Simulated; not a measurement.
**WS3: density, localisation and related maps**

```
W S
1.0
     3.43530    0.00000    0.00000
     0.00000    3.43530    0.00000
     0.00000    0.00000   32.47447
W S
1 3
Direct
  0.00000 0.00000 0.27714
  0.00000 0.00000 0.34763
  0.00000 0.00000 0.20666
  0.50000 0.50000 0.27714
```

A structure generated by program, which may or may not match a known phase.

These are results of an electronic-structure code, DFT PBE, scalar-relativistic, plane waves, PAW, not measurements.

In a PAW calculation such maps are meaningful between the atoms, not at the nuclei.

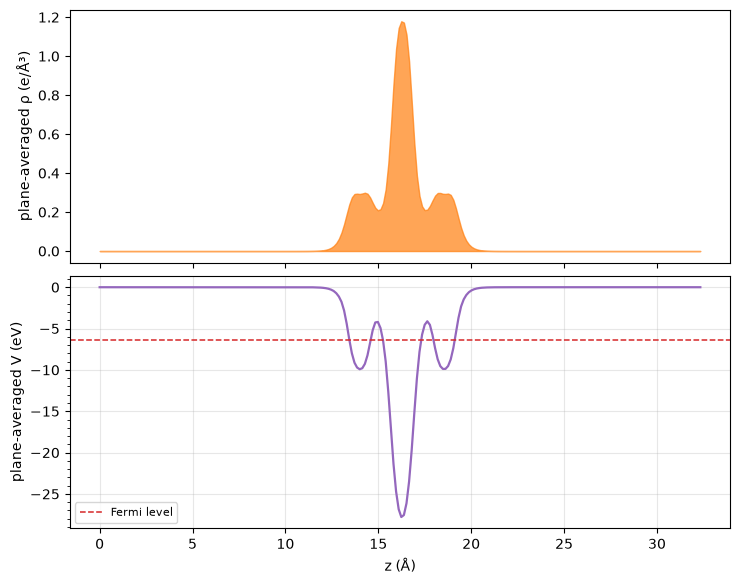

Figure 1. Plane average of the electrostatic potential energy of an electron and of the valence charge density (pseudo) across the slab.

### Read off the work function of this surface.

The potential is flat in the vacuum, 6.42 eV above the Fermi level; this is the work function, the same on both faces.

### How thick is the slab, and how wide the vacuum?

The outermost nuclei are 4.6 Å apart, in 3 atomic planes; the rest of the cell's height, 27.9 Å, is vacuum.

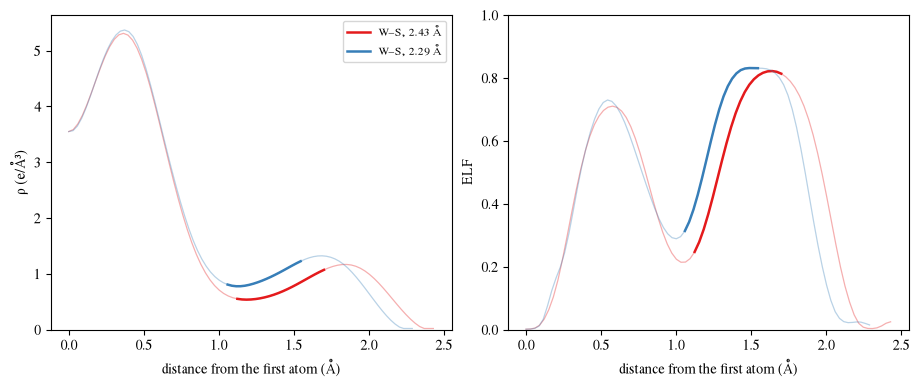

Figure 2. Valence charge density (pseudo) and electron localisation function along straight lines between neighbouring atoms. Thin, pale parts lie inside the atomic spheres.

### What can be read from the curves?

W–S (2.43 Å): ρ at the midpoint is about 0.54 e/Å³; the ELF peaks at about 0.80 in the valence shell of S, 0.8 Å from its nucleus, and is about 0.35 at the midpoint.
W–S (2.29 Å): the density is about 0.78 e/Å³ at the midpoint; the ELF peaks at about 0.85 in the valence shell of S, 0.8 Å from its nucleus, and is about 0.45 at the midpoint.

### Metal or insulator at this level of theory?

It is metallic or semimetallic at this level of theory: no gap opens.

Timing: the PBE cell relaxation behind this (4 atoms in its input) took 45 s on one thread of Intel Xeon 6975P-C (Granite Rapids), with a peak memory of 0.67 GiB. The command was `dft run input.yaml --threads 1 --pin off --max-ram 2048MiB --backend cpu --events-out ev --progress --plain --runs-dir out`. The host was shared, so the time is rough. The program was a development build.
